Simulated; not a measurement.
Single-point calculation of Al₃O₂

System: Al₃O₂ (P-3m1, 5 atoms in the cell).
Method: DFT r2SCAN, scalar-relativistic, plane waves, PAW, spin-polarised.

The structure was built on a prototype by a generator; it need not be a known phase. It belongs to a series of runs on one base structure; here: anti-A-type sesquioxide type (P-3m1, No. 164). Figures and captions count atoms from 1; the log counts them from 0 in places.

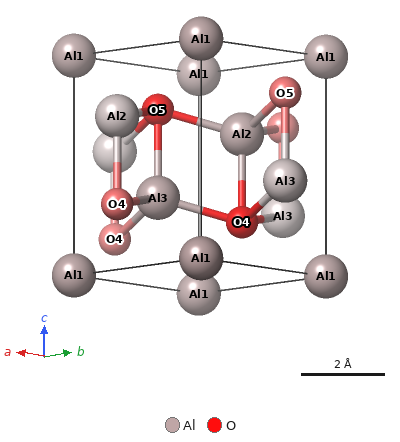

The structure (ball-and-stick view of the cell of the calculation, seen at an oblique angle; neighbours outside the cell are drawn fainter; atoms are numbered from 1 in the order of the input).

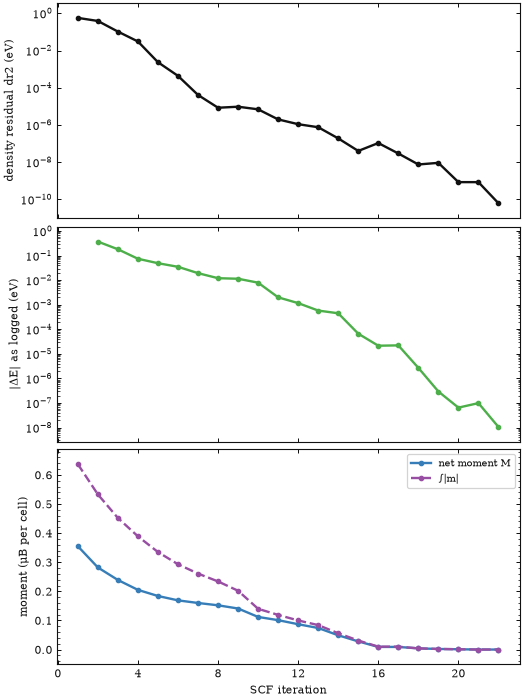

Convergence of the self-consistent field: density residual dr2, size of the energy change and magnetic moment against the SCF iteration. The residual comes down, with one marked jump up, by a factor of about 2.5, at step 16. The net moment goes from 0.4 to 0.0 μB per cell, and ∫|m| falls to zero.

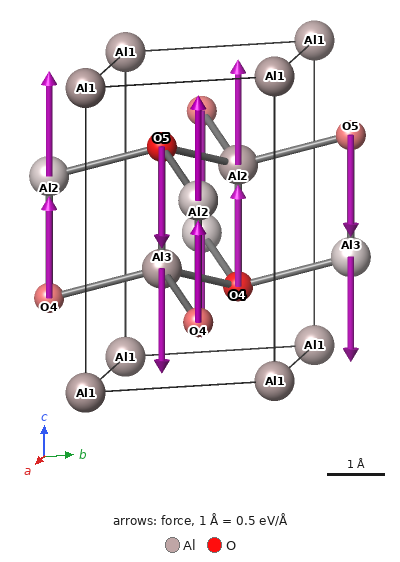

Forces on the atoms as pink arrows (ball-and-stick view of the cell of the calculation, seen slightly off an axis; neighbours outside the cell are drawn fainter; atoms are numbered from 1 in the order of the input). The largest act on Al2, Al3 (0.95 eV/Å); O4, O5 (0.92 eV/Å). The geometry is not a stationary point of this energy.

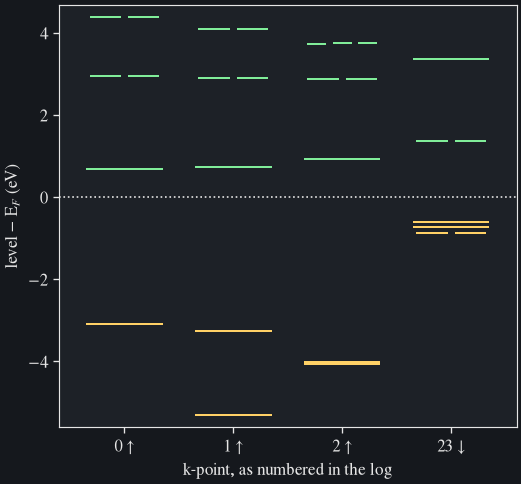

Kohn–Sham levels near the Fermi level (dotted) at the few k-points that the log prints; levels within 0.02 eV of each other stand side by side. The system is metallic on the full mesh.

The input and output of the run follow.

The input
```yaml
crystal:
  lattice:
    - [3.5219054471, 0.0, 0.0]
    - [-1.7609527235, 3.0500595869, 0.0]
    - [0.0, 0.0, 5.4795127895]
  atoms:
    - { symbol: Al, position: [0.0, 0.0, 0.0] }
    - { symbol: Al, position: [0.3333333333, 0.6666666667, 0.645] }
    - { symbol: Al, position: [0.6666666667, 0.3333333333, 0.355] }
    - { symbol: O, position: [0.3333333333, 0.6666666667, 0.245], spin: 1.0 }
    - { symbol: O, position: [0.6666666667, 0.3333333333, 0.755], spin: 1.0 }
basis:
  ecutwfc: 500
kpoints:
  mp_grid: { grid: [6, 6, 4] }
hamiltonian:
  xc: r2scan
scf:
  occupations: { method: gaussian, width: 0.1 }
  lower_state_search: "off"
output:
  forces: true
  stress: true
  eigenvalues: true
  populations: true
magnetization:
  spin_polarized: true
```

Launch command:
```bash
dft run input.yaml --threads 1 --pin off --max-ram 2560MiB --backend cpu --events-out ev --progress --plain --runs-dir out
```

Log
```
Engine: dft, aarch64-unknown-linux-gnu
Pseudopotentials: kind: paw
Pseudopotential: Al, paw, valence charge 3, recommended cutoff 500 eV (meta_gga), Al.paw
Pseudopotential: O, paw, valence charge 6, recommended cutoff 500 eV (meta_gga), O.paw
Functional definition: r2SCAN
  parameter k0 = 0.174
  parameter k1 = 0.065
  parameter a1 = 4.9479
  exchange = r2scan_x(k0 = k0, k1 = k1, a1 = a1)
  correlation = r2scan_c
Crystal: 5 atoms, lattice volume = 58.861 Å³
Basis set: ecut = 500 eV, 1483 PW (Γ), exchange–correlation on 108×108×160 points (64 copies of the dense FFT grid, shifted against one another)
Bands: 17, of which v1, the nominal top of the filled ones, is band 11 counted from 1 (10 counted from 0)
Symmetry: 12 space group operations
Space group: P-3m1 (ITA 164), of the structure as read, at distance tolerance 3.9e-5 Å
Magnetic group: BNS 164.85 (UNI 1315), of the structure as read, at distance tolerance 3.9e-5 Å
k-points: 24 of 144
Non-local potential: Al, projectors of the file, l = 0: 2, l = 1: 2, l = 2: 1
Non-local potential: O, projectors of the file, l = 0: 2, l = 1: 2, l = 2: 1
PAW form: soft (Blöchl's): semilocal exchange-correlation on the pseudo side does not see the compensation charge
PAW frozen core: Al, regenerated for the run's functional (the file was generated under x = pbe(κ = 0.804, μ = 0.2195149727645171), c = pbe(β = 0.06672455060314922))
PAW frozen core: O, regenerated for the run's functional (the file was generated under x = pbe(κ = 0.804, μ = 0.2195149727645171), c = pbe(β = 0.06672455060314922))
PAW one-centre angular grid: Al, 302 points (default); XC on 160 Gauss nodes
PAW one-centre angular grid: O, 302 points (default); XC on 160 Gauss nodes
Initial density: superposition of atomic densities (chi_scale 0.1, normalization cell, long waves kept (reshape's long-wave potential 0.05 eV rms))
Starting moments: Σ|m| = 2 μB on 2 of 5 sites
Initial wavefunctions: pseudopotential atomic-orbital guess
Functional: x = r2scan, c = r2scan; τ floored in thin density (d = 2e-4 eV/Å³)
iter 1 solved again at ethr=2.69e-3 eV; its pass at ethr=3.10e-3 eV (dr2=5.66e-1 eV) is discarded
SCF iter   1: F=-2753.723514 eV  HF=-2753.266148 eV  |F-HF|=4.57e-1  |Δ(HF+E_count)|=         —  Δρ=4.19e-2 (↑4.01e-2 ↓4.19e-2)  dr2=5.67e-1  dr2_τ=5.62e-2  dr2_m=8.24e-1  M=0.355 μB ∫|m|=0.637 μB  β_m=0.30  ethr=2.69e-3  ⟨swp⟩=1.0  Hψ=6346  notcnv=0
preconditioner: auto → Kerker (q_TF=auto, 2.298 Å⁻¹)  [metal: Δε(μ)=0.050 eV  Ē_g=9.773 eV  σ=0.100 eV  W_gap=0.26  n_scr=10 (ndim 8)  ℏωp=20.0 eV  f_vac=0.000  D(μ)=1.88/eV (n_scr^D=22)]
spin=Collinear: Kerker preconditioning applied to the charge; magnetization (m = ρ↑ − ρ↓) channel mixes plain (no charge-response kernel on spin).
SCF iter   2: F=-2753.843863 eV  HF=-2753.639519 eV  |F-HF|=2.04e-1  |Δ(HF+E_count)|=   3.73e-1  Δρ=3.40e-2 (↑3.10e-2 ↓3.40e-2)  dr2=3.87e-1  dr2_τ=8.23e-3  dr2_m=5.15e-1  M=0.282 μB ∫|m|=0.533 μB  β_m=0.30  ethr=2.69e-3  ⟨swp⟩=2.0  Hψ=1308  notcnv=0  κ⁻¹=1.0e0(r=1)
preconditioner: auto → none  [insulator: Δε(μ)=0.121 eV  Ē_g=9.700 eV  σ=0.100 eV  W_gap=0.61  n_scr=10 (ndim 8)  ℏωp=20.0 eV  f_vac=0.000  D(μ)=1.15/eV (n_scr^D=2)  ε∞_Penn≈5.2]
SCF iter   3: F=-2753.917241 eV  HF=-2753.821251 eV  |F-HF|=9.60e-2  |Δ(HF+E_count)|=   1.82e-1  Δρ=3.04e-2 (↑3.04e-2 ↓1.82e-2)  dr2=1.04e-1  dr2_τ=6.98e-3  dr2_m=3.11e-1  M=0.239 μB ∫|m|=0.452 μB  β_m=0.30  ethr=1.84e-3  ⟨swp⟩=2.7  Hψ=1806  notcnv=0  defer=10  κ⁻¹=2.6e-2(r=2)
SCF iter   4: F=-2753.980764 eV  HF=-2753.896031 eV  |F-HF|=8.47e-2  |Δ(HF+E_count)|=   7.48e-2  Δρ=2.21e-2 (↑2.21e-2 ↓1.60e-2)  dr2=3.06e-2  dr2_τ=3.33e-3  dr2_m=1.93e-1  M=0.205 μB ∫|m|=0.389 μB  β_m=0.30  ethr=4.93e-4  ⟨swp⟩=1.6  Hψ=1462  notcnv=0  defer=32  κ⁻¹=3.0e-3(r=3)
SCF iter   5: F=-2754.008243 eV  HF=-2753.945333 eV  |F-HF|=6.29e-2  |Δ(HF+E_count)|=   4.93e-2  Δρ=1.53e-2 (↑1.53e-2 ↓1.47e-2)  dr2=2.35e-3  dr2_τ=2.17e-3  dr2_m=1.20e-1  M=0.184 μB ∫|m|=0.335 μB  β_m=0.30  ethr=1.46e-4  ⟨swp⟩=1.6  Hψ=1268  notcnv=0  defer=34  κ⁻¹=6.9e-4(r=4)
SCF iter   6: F=-2754.016947 eV  HF=-2753.980537 eV  |F-HF|=3.64e-2  |Δ(HF+E_count)|=   3.52e-2  Δρ=1.22e-2 (↑1.15e-2 ↓1.22e-2)  dr2=4.34e-4  dr2_τ=1.37e-3  dr2_m=7.53e-2  M=0.169 μB ∫|m|=0.293 μB  β_m=0.30  ethr=1.12e-5  ⟨swp⟩=2.0  Hψ=1415  notcnv=0  defer=34  κ⁻¹=5.0e-5(r=5)
SCF iter   7: F=-2754.022526 eV  HF=-2753.999941 eV  |F-HF|=2.26e-2  |Δ(HF+E_count)|=   1.94e-2  Δρ=9.47e-3 (↑9.47e-3 ↓9.30e-3)  dr2=4.09e-5  dr2_τ=9.08e-4  dr2_m=4.75e-2  M=0.160 μB ∫|m|=0.261 μB  β_m=0.30  ethr=2.07e-6  ⟨swp⟩=2.1  Hψ=1481  notcnv=0  defer=34  κ⁻¹=9.4e-6(r=6)
SCF iter   8: F=-2754.026260 eV  HF=-2754.011996 eV  |F-HF|=1.43e-2  |Δ(HF+E_count)|=   1.21e-2  Δρ=7.52e-3 (↑7.52e-3 ↓7.51e-3)  dr2=8.43e-6  dr2_τ=6.19e-4  dr2_m=3.04e-2  M=0.152 μB ∫|m|=0.234 μB  β_m=0.54  ethr=1.95e-7  ⟨swp⟩=3.2  Hψ=1601  notcnv=0  defer=34
Mixer restart at iter 8: flushing history
spin-set hold released at iteration 8 (site moments contracting): the magnetisation degrees of freedom join the quasi-Newton model from the next iteration; the mixer history was flushed
SCF iter   9: F=-2754.030017 eV  HF=-2754.023515 eV  |F-HF|=6.50e-3  |Δ(HF+E_count)|=   1.15e-2  Δρ=4.74e-3 (↑4.66e-3 ↓4.74e-3)  dr2=9.57e-6  dr2_τ=3.42e-4  dr2_m=1.19e-2  M=0.141 μB ∫|m|=0.202 μB  β_m=0.41  ethr=4.02e-8  ⟨swp⟩=3.0  Hψ=1830  notcnv=0  defer=38  κ⁻¹=1.0e0(r=1)
SCF iter  10: F=-2754.034135 eV  HF=-2754.031460 eV  |F-HF|=2.67e-3  |Δ(HF+E_count)|=   7.95e-3  Δρ=6.88e-4 (↑6.88e-4 ↓5.91e-4)  dr2=6.93e-6  dr2_τ=1.33e-5  dr2_m=2.20e-4  M=0.112 μB ∫|m|=0.140 μB  β_m=0.96  ethr=4.02e-8  ⟨swp⟩=4.4  Hψ=2005  notcnv=0  defer=38  κ⁻¹=3.6e-3(r=2)
SCF iter  11: F=-2754.034922 eV  HF=-2754.033474 eV  |F-HF|=1.45e-3  |Δ(HF+E_count)|=   2.01e-3  Δρ=3.56e-4 (↑3.21e-4 ↓3.56e-4)  dr2=1.99e-6  dr2_τ=4.61e-6  dr2_m=6.17e-5  M=0.101 μB ∫|m|=0.119 μB  β_m=1.20  ethr=3.30e-8  ⟨swp⟩=3.0  Hψ=1793  notcnv=0  defer=46  κ⁻¹=3.3e-3(r=3)
SCF iter  12: F=-2754.035345 eV  HF=-2754.034648 eV  |F-HF|=6.96e-4  |Δ(HF+E_count)|=   1.17e-3  Δρ=1.80e-4 (↑1.76e-4 ↓1.80e-4)  dr2=1.10e-6  dr2_τ=1.18e-6  dr2_m=1.70e-5  M=0.087 μB ∫|m|=0.100 μB  β_m=1.20  ethr=9.46e-9  ⟨swp⟩=3.3  Hψ=1779  notcnv=0  defer=46  κ⁻¹=1.4e-4(r=4)
SCF iter  13: F=-2754.035532 eV  HF=-2754.035231 eV  |F-HF|=3.01e-4  |Δ(HF+E_count)|=   5.83e-4  Δρ=1.27e-4 (↑1.26e-4 ↓1.27e-4)  dr2=7.56e-7  dr2_τ=5.79e-7  dr2_m=8.48e-6  M=0.074 μB ∫|m|=0.084 μB  β_m=1.20  ethr=5.22e-9  ⟨swp⟩=3.0  Hψ=1690  notcnv=0  defer=49  κ⁻¹=2.1e-5(r=5)
SCF iter  14: F=-2754.035700 eV  HF=-2754.035682 eV  |F-HF|=1.74e-5  |Δ(HF+E_count)|=   4.51e-4  Δρ=7.66e-5 (↑7.66e-5 ↓7.38e-5)  dr2=1.90e-7  dr2_τ=1.69e-7  dr2_m=3.00e-6  M=0.049 μB ∫|m|=0.056 μB  β_m=1.20  ethr=3.60e-9  ⟨swp⟩=3.9  Hψ=1939  notcnv=0  defer=52  κ⁻¹=3.8e-6(r=6)
SCF iter  15: F=-2754.035761 eV  HF=-2754.035749 eV  |F-HF|=1.25e-5  |Δ(HF+E_count)|=   6.66e-5  Δρ=3.81e-5 (↑3.81e-5 ↓3.63e-5)  dr2=4.02e-8  dr2_τ=2.44e-8  dr2_m=7.34e-7  M=0.028 μB ∫|m|=0.031 μB  β_m=1.20  ethr=4.76e-10  ⟨swp⟩=11.0  Hψ=5449  notcnv=0  κ⁻¹=2.4e-6(r=7)
SCF iter  16: F=-2754.035789 eV  HF=-2754.035771 eV  |F-HF|=1.84e-5  |Δ(HF+E_count)|=   2.16e-5  Δρ=1.62e-5 (↑1.60e-5 ↓1.62e-5)  dr2=1.07e-7  dr2_τ=3.68e-9  dr2_m=1.28e-7  M=0.009 μB ∫|m|=0.010 μB  β_m=1.20  ethr=1.92e-10  ⟨swp⟩=8.7  Hψ=4586  notcnv=0  κ⁻¹=2.3e-6(r=8)
SCF iter  17: F=-2754.035793 eV  HF=-2754.035793 eV  |F-HF|=7.60e-8  |Δ(HF+E_count)|=   2.23e-5  Δρ=1.09e-5 (↑1.09e-5 ↓1.05e-5)  dr2=2.94e-8  dr2_τ=3.28e-9  dr2_m=6.03e-8  M=0.009 μB ∫|m|=0.010 μB  β_m=1.20  ethr=1.92e-10  ⟨swp⟩=3.7  Hψ=4092  notcnv=0  κ⁻¹=1.3e-6(r=8)
SCF iter  18: F=-2754.035795 eV  HF=-2754.035796 eV  |F-HF|=3.10e-7  |Δ(HF+E_count)|=   2.71e-6  Δρ=5.17e-6 (↑5.17e-6 ↓4.64e-6)  dr2=7.54e-9  dr2_τ=7.17e-10  dr2_m=1.13e-8  M=0.004 μB ∫|m|=0.004 μB  β_m=1.20  ethr=1.40e-10  ⟨swp⟩=7.1  Hψ=4201  notcnv=0  κ⁻¹=5.0e-5(r=8)
SCF iter  19: F=-2754.035796 eV  HF=-2754.035796 eV  |F-HF|=1.19e-7  |Δ(HF+E_count)|=   2.95e-7  Δρ=2.88e-6 (↑2.88e-6 ↓2.56e-6)  dr2=9.22e-9  dr2_τ=1.91e-10  dr2_m=2.49e-9  M=0.002 μB ∫|m|=0.002 μB  β_m=1.20  ethr=3.59e-11  ⟨swp⟩=5.7  Hψ=3570  notcnv=0  κ⁻¹=2.1e-5(r=8)
iter 20 did not close the SCF: its close was put off for a magnetic moment that had not settled (scf_convergence_deferred on its scf_iter line)
SCF iter  20: F=-2754.035796 eV  HF=-2754.035796 eV  |F-HF|=3.74e-8  |Δ(HF+E_count)|=   6.52e-8  Δρ=1.86e-6 (↑1.86e-6 ↓1.77e-6)  dr2=8.49e-10  dr2_τ=1.17e-10  dr2_m=1.53e-9  M=0.001 μB ∫|m|=0.001 μB  β_m=1.20  ethr=3.59e-11  ⟨swp⟩=5.1  Hψ=3426  notcnv=0  κ⁻¹=3.0e-5(r=8)
iter 21 did not close the SCF: its close was put off for a magnetic moment that had not settled (scf_convergence_deferred on its scf_iter line)
SCF iter  21: F=-2754.035796 eV  HF=-2754.035796 eV  |F-HF|=1.40e-8  |Δ(HF+E_count)|=   9.95e-8  Δρ=5.69e-7 (↑5.53e-7 ↓5.69e-7)  dr2=8.47e-10  dr2_τ=3.15e-12  dr2_m=4.87e-11  M=-0.000 μB ∫|m|=0.000 μB  β_m=1.20  ethr=4.04e-12  ⟨swp⟩=2.0  Hψ=3512  notcnv=0  κ⁻¹=1.7e-5(r=8)
SCF iter  22: F=-2754.035796 eV  HF=-2754.035796 eV  |F-HF|=1.26e-9  |Δ(HF+E_count)|=   1.06e-8  Δρ=1.58e-7 (↑1.19e-7 ↓1.58e-7)  dr2=6.21e-11  dr2_τ=2.61e-13  dr2_m=4.15e-12  M=-0.000 μB ∫|m|=0.000 μB  ethr=4.03e-12  ⟨swp⟩=1.0  Hψ=2359  notcnv=0
WARN: the starting moments were not kept: the SCF closed with an absolute magnetisation of 9.3e-5 μB, where they sum to 2 μB in size (2 sites). That is at most 0.1 of that sum. Measured as dr2_m measures the in/out step, that magnetisation stands 7.8e-10 eV from none, at or under the dr2_threshold of 1.0e-7 eV: it is no larger than a step whose dr2_m would equal this threshold. The system may hold no moment; this SCF shows only that its start led to no more than that. To try another start: raise the starting moments (crystal.atoms[].spin, magnetization.per_species, magnetization.initial_magnetization, or on a non-collinear deck that types none of these the spinor_matrix: blocks that start its atoms; where the total moment is fixed, keep their sum and leave initial_magnetization as it is; typed ones take the place of any that the run laid by itself, positive ones on a crystal's lanthanoids without a Hubbard term where scf.initial_density.shell_occupations: [] is typed) or, if the notice of its spin-set hold's release reads "site moments contracting" or "site moments show no strong build", lengthen the hold (scf.mixing.spin_hold: { on: { confirm: 4 } }). Each may lead to a state that holds a moment. A second SCF, from the converged charge density, with the starting moments and any scf.initial_density.shell_occupations laid on it anew, would have followed, and was not run: the deck does not ask for one (magnetization.retry_lost_moments is false, the default). To let it run, set magnetization.retry_lost_moments: true and run the deck again, where that key's refused combinations let it; where memory then withholds it, that run's warning says so.
SCF 1 converged in 22 iterations: F = -2754.035796 eV  dr2 = 6.21e-11
  greatest PAW one-centre occupation: 0.902 electrons in one spin orbital (limit 2), on the O atom at site 4 (counted from 0), in its partial waves of l = 0
this state was not tested for a lower state beside it, because the mixer in use, unlike msr1, does not test its closes by its own steps (another_mixer; see scf.mixing.algorithm and scf.lower_state_search)
SCF converged after 22 iterations
Magnetization: -0.0001 μB (10.5000 up, 10.5000 down)
Absolute magnetization: 0.0001 μB (∫|ρ↑−ρ↓|, with the PAW one-centre terms)
Spin contamination: 0.0000 ħ² per cell (⟨S²⟩ above its minimum at these occupations)
Per-site moments (μB) at R_I (Å): [(2.6088524434406797e-7, 1.0050840143352955), (-5.610383565318718e-6, 0.8748413378137109), (-5.6103835652699165e-6, 0.8748413378137109), (-1.1001715126617966e-5, 0.8748413378137109), (-1.1001715126518614e-5, 0.8748413378137109)]
Free energy (F): -2754.035796 eV
Harris-Foulkes:  -2754.035796 eV  (|F-HF|=1.26e-9)
Internal energy: -2754.025233 eV  (E = F + TS)
E sigma→0 (E₀):  -2754.030515 eV
Entropy (-TS):   -0.010563 eV (-2.113 meV/atom)
Fermi energy:    10.344538 eV
--- Per-component energies (eV) ---
  E_band       = 13.122803
  E_kinetic    = 426.369890
  E_local      = -786.813545  (includes V_loc(G=0)·N_el)
  E_nonlocal   = 124.590742
  E_hartree    = 310.423379
  E_xc         = -258.466487
  E_vxc        = -309.751702  (∫ρ·V_xc dr)
  E_paw        = -1736.964120  (= ΣΔE_a)
  E_vpaw       = -81.227321  (= ΣTr[D̂ρ^β])
  E_aug_tail   = 0.001948  (compensation charges beyond the density's cutoff)
  E_vtau       = 19.106070  (kinetic-family band-sum trace: ∫τ·v_τ [+ j·A + Jᵃ·Aᵃ] dr)
  E_ewald      = -832.922835
  E_core_change = -0.244206  (= ΣΔE_core)
  E_smearing   = -0.010563  (= −TS)
  E_closure    = 0.000000  (closes the sum)
  Σ components = -2754.035796   (vs F -2754.035796, Δ=0.00e0)
--- Forces (eV/Å), atoms counted from 1 ---
  atom   1  Al     0.00000000     0.00000000     0.00000000
  atom   2  Al    -0.00000000     0.00000000     0.94637349
  atom   3  Al     0.00000000    -0.00000000    -0.94637349
  atom   4  O      0.00000000     0.00000000     0.91829265
  atom   5  O      0.00000000     0.00000000    -0.91829265
  max |Σ_I F_I| component: 3.70e-17 eV/Å
--- Stress (GPa, compression-positive) ---
        9.994005       0.000000       0.000000
        0.000000       9.994005       0.000000
        0.000000      -0.000000      25.307163
  P = ⅓ Tr σ = 15.0984 GPa (150.984 kbar)
--- Band table (eV; the first three rows and the last of 48) ---
  k-point 0 ↑: bands = ["-12.9989", "-12.3131", "-0.4762", "2.9238", "2.9238", "3.1689", "3.3909", "3.3909", "3.8271", "7.2671", "11.0391", "13.3056", "13.3056", "14.7387", "14.7387", "16.0441", "16.9907"]
  k-point 1 ↑: bands = ["-12.9080", "-12.4196", "-0.1717", "2.0056", "2.9860", "2.9860", "3.3266", "3.3266", "5.0333", "7.0821", "11.0887", "13.2402", "13.2402", "14.4510", "14.4510", "15.0971", "16.9054"]
  k-point 2 ↑: bands = ["-12.7177", "-12.6254", "0.4638", "0.9954", "3.0969", "3.0969", "3.2135", "3.2135", "6.2940", "6.3385", "11.2672", "13.2344", "13.2344", "14.0791", "14.0940", "14.0940", "17.2195"]
  k-point 23 ↓: bands = ["-12.2480", "-12.2480", "0.2262", "0.2262", "0.8453", "0.8924", "3.2146", "3.2146", "9.4783", "9.4783", "9.6225", "9.7411", "11.7208", "11.7208", "13.7195", "16.4630", "16.4630"]
--- Löwdin populations: 5 sites ---
  site symbol       q [e]    m [muB]
     0     Al      2.5873    -0.0000
     1     Al      2.3417    -0.0000
     2     Al      2.3417    -0.0000
     3      O      6.7214    -0.0000
     4      O      6.7214    -0.0000
  spilling = 0.013640 (of n_electrons = 21.000000)
```

Results in brief

| quantity | value |
| --- | --- |
| outcome | converged |
| space group (tolerance 0.01 Å) | P-3m1 (164) |
| electrons treated | 21 |
| free energy | −2754.0358 eV |
| Fermi energy | 10.345 eV |
| gap on the k-point mesh | none (metallic) |
| net moment of the cell | 0.00 μB |
| integrated absolute moment | 0.00 μB |
| pressure | 15.10 GPa |
| largest force (length of the vector) | 0.946 eV/Å |
| hardware | 1 thread of Arm Neoverse V2, 128 GiB of memory available, shared host |
| wall time | 28 s |
| peak memory | 0.44 GiB |

The electronic state found may not be the lowest one. Warnings of the run: starting moments were lost or changed; no lower state was ruled out.
